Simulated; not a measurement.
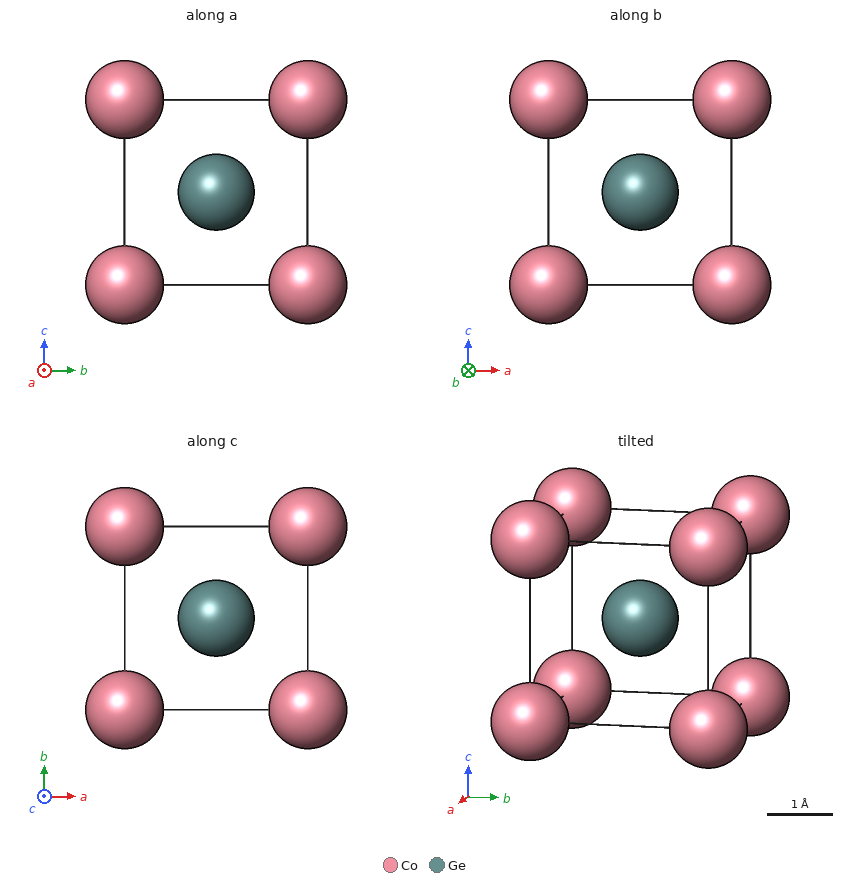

This spheres-only model is shown along the a axis, along the b axis, along the c axis and slightly off an axis. Thin lines show the unit cell, with boundary atoms drawn in all their periodic places.

Lattice parameters: a = 2.862 Å, b = 2.862 Å, c = 2.892 Å, α = 90.00°, β = 90.00°, γ = 90.00°. Put a along x and b in the xy plane.

**Write down what is shown as a POSCAR file.**

```
Co Ge
1.0
     2.862    0.000    0.000
     0.000    2.862    0.000
     0.000    0.000    2.892
Co Ge
1 1
Direct
  0.0000 0.0000 0.0000
  0.5000 0.5000 0.5000
```

The structure comes from a structure type filled with these elements by a generator (whether the compound takes this form wasn't checked). Earlier steps of the study may have refined or changed the cell and positions. It was the input of a calculation with the program.

The PBEsol single point behind this (2 atoms in its input) took 22 s (wall time) on one thread of Intel Xeon at 2.7 GHz, with a peak memory of 0.51 GiB. The host was shared, so the time is rough. The program was a development build.
